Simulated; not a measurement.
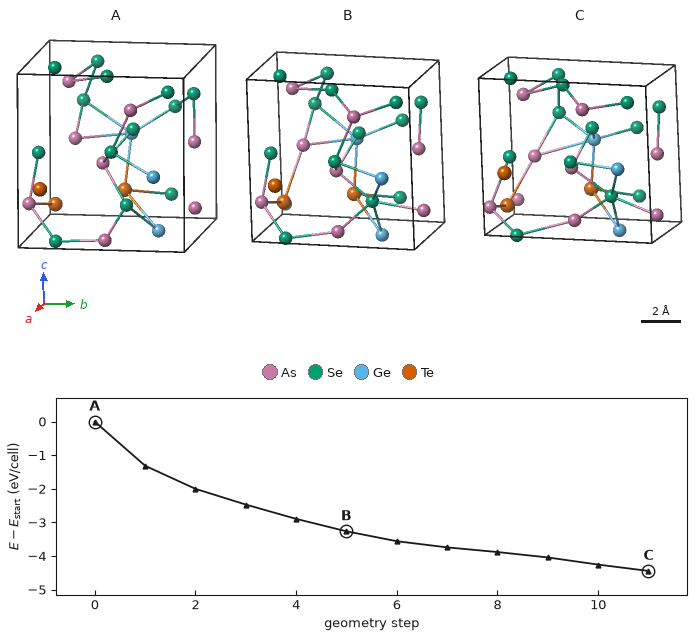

Frames of a relaxation of an amorphous cell of composition Ge3Te3As8Se12 (coarse preliminary run), marked on the history of the run. The picture is a ball-and-stick view of the cell of the calculation, seen slightly off an axis.

Case: the quenched liquid.

Method: DFT PBE+D3(BJ), scalar-relativistic, plane waves, PAW.

Input file:
```yaml
crystal:
  lattice:
    - [8.671616, -0.0366, 0.111598]
    - [-0.0366, 8.855455, 0.056677]
    - [0.111598, 0.056677, 9.352977]
  atoms:
    - { symbol: As, position: [0.8346420197, 0.4898315222, 0.0234714396] }
    - { symbol: As, position: [0.2486436818, 0.2003467668, 0.4898428994] }
    - { symbol: As, position: [0.3895792206, 0.191383227, 0.8448239344] }
    - { symbol: As, position: [0.6617625165, 0.000614355, 0.1887471116] }
    - { symbol: As, position: [0.5065014644, 0.4165651804, 0.40358162] }
    - { symbol: As, position: [0.3441849277, 0.936653875, 0.5069196396] }
    - { symbol: As, position: [0.023050726, 0.0367828388, 0.061003429] }
    - { symbol: As, position: [0.8100503579, 0.6432933585, 0.7708499867] }
    - { symbol: Se, position: [0.6474175271, 0.5843808156, 0.1922494659] }
    - { symbol: Se, position: [0.6440488646, 0.8359947657, 0.8474301529] }
    - { symbol: Se, position: [0.4063646886, 0.5800316091, 0.5827202424] }
    - { symbol: Se, position: [0.7778803879, 0.1821796292, 0.999000347] }
    - { symbol: Se, position: [0.0719627699, 0.7688233937, 0.6541902168] }
    - { symbol: Se, position: [0.5491110892, 0.4517125493, 0.9107188487] }
    - { symbol: Se, position: [0.7732114579, 0.5181622103, 0.5201214594] }
    - { symbol: Se, position: [0.5977967563, 0.0469500666, 0.4720464176] }
    - { symbol: Se, position: [0.1449655761, 0.3173721597, 0.9159643339] }
    - { symbol: Se, position: [0.3039457359, 0.926050041, 0.7756863049] }
    - { symbol: Se, position: [0.0276159091, 0.7347779996, 0.1393868359] }
    - { symbol: Se, position: [0.0413103858, 0.2110927695, 0.6703505978] }
    - { symbol: Ge, position: [0.4262808849, 0.7339000335, 0.0057564074] }
    - { symbol: Ge, position: [0.8871872642, 0.7938571761, 0.4048331245] }
    - { symbol: Ge, position: [0.1256014674, 0.5155048451, 0.503073029] }
    - { symbol: Te, position: [0.9793810904, 0.1284979947, 0.3360080892] }
    - { symbol: Te, position: [0.24449558, 0.4952590636, 0.2002980735] }
    - { symbol: Te, position: [0.3881652516, 0.105761721, 0.1351378558] }
  symmetry: { detect: false }
basis:
  ecutwfc: 420
kpoints:
  mp_grid: { grid: [2, 2, 2], shift: [0.5, 0.5, 0.5] }
hamiltonian:
  xc: pbe
  dispersion: d3bj
scf:
  occupations: { method: gaussian, width: 0.1 }
  lower_state_search: "off"
output:
  forces: true
  stress: true
  eigenvalues: true
relax:
  adjacent_minimum: "off"
  f_tol: 0.04
  max_steps: 70
  cell: { stress_tol: 0.3 }
```

Launched with:
```bash
dft run input.yaml --threads 2 --pin off --max-ram 5120MiB --backend cpu --events-out ev --progress --plain --runs-dir out
```

Describe the path.

Answer. The run was cut off at its time limit before the relaxation converged, so the last structure is only a point on the way. The atom that moves furthest relative to the cell is Se9 (1.13 Å along [−2 3 1]). Largest moves by element: Se 1.13 Å, As 0.74 Å, Te 0.71 Å, Ge 0.57 Å. The volume changes by −4.2 %, with a 8.672 → 9.044 Å (+4.3 %), b 8.856 → 8.951 Å (+1.1 %), c 9.354 → 8.684 Å (−7.2 %), α 89.3° → 90.9°, β 88.6° → 78.3°, γ 90.5° → 87.9°. Near-neighbour distances that change, for instance: As1–As5 4.536 → 3.012 Å, As1–Se15 4.673 → 3.275 Å, As4–Se9 3.687 → 2.881 Å, Se10–Se18 3.148 → 3.942 Å. New bonds form: As2–Te26 (3.61 → 2.97 Å), As4–Se9 (3.69 → 2.88 Å). Among the angles between lasting bonds that change: As1–Se9–As5 124.7° → 72.8°, Ge22–Se13–Ge23 74.2° → 106.1°, Se11–Ge23–Te25 89.1° → 117.4°. Over 11 geometry steps the energy falls by 4.441 eV per cell of the calculation. The largest force component goes from 1.2 to 0.29 eV/Å. The pressure goes from −1.56 to 0.15 GPa. From step 0 to 5: Se9 moves most (0.87 Å), volume −5.0 %, energy −3.262 eV per cell of the calculation. From step 5 to 11: Se20 moves most (0.80 Å), volume +0.9 %, energy −1.179 eV per cell of the calculation.

```json
{"step": "0", "E − E(0), meV/atom": "0.00", "largest force component, eV/Å": "1.1960", "pressure, GPa": "-1.56", "volume, Å³/atom": "27.618"}
{"step": "1", "E − E(0), meV/atom": "-50.48", "largest force component, eV/Å": "0.7302", "pressure, GPa": "-0.08", "volume, Å³/atom": "26.621"}
{"step": "2", "E − E(0), meV/atom": "-76.89", "largest force component, eV/Å": "0.4656", "pressure, GPa": "0.13", "volume, Å³/atom": "26.373"}
{"step": "3", "E − E(0), meV/atom": "-94.87", "largest force component, eV/Å": "0.4965", "pressure, GPa": "0.13", "volume, Å³/atom": "26.298"}
{"step": "4", "E − E(0), meV/atom": "-111.25", "largest force component, eV/Å": "0.3729", "pressure, GPa": "0.05", "volume, Å³/atom": "26.272"}
{"step": "5", "E − E(0), meV/atom": "-125.46", "largest force component, eV/Å": "0.3795", "pressure, GPa": "0.00", "volume, Å³/atom": "26.225"}
{"step": "6", "E − E(0), meV/atom": "-136.79", "largest force component, eV/Å": "0.3458", "pressure, GPa": "0.09", "volume, Å³/atom": "26.069"}
{"step": "7", "E − E(0), meV/atom": "-143.85", "largest force component, eV/Å": "0.4161", "pressure, GPa": "0.09", "volume, Å³/atom": "26.039"}
{"step": "8", "E − E(0), meV/atom": "-149.19", "largest force component, eV/Å": "0.2241", "pressure, GPa": "-0.13", "volume, Å³/atom": "26.273"}
{"step": "9", "E − E(0), meV/atom": "-155.36", "largest force component, eV/Å": "0.4319", "pressure, GPa": "0.05", "volume, Å³/atom": "26.422"}
{"step": "10", "E − E(0), meV/atom": "-163.55", "largest force component, eV/Å": "0.3745", "pressure, GPa": "-0.04", "volume, Å³/atom": "26.542"}
{"step": "11", "E − E(0), meV/atom": "-170.81", "largest force component, eV/Å": "0.2931", "pressure, GPa": "0.15", "volume, Å³/atom": "26.454"}
```

Run time: the PBE+D3(BJ) cell relaxation behind this (26 atoms in its input) was stopped at its time limit after 9.2 min of wall time on 2 threads of Intel Xeon 6975P-C (Granite Rapids). The host was shared, so the time is rough. The program was a development build.
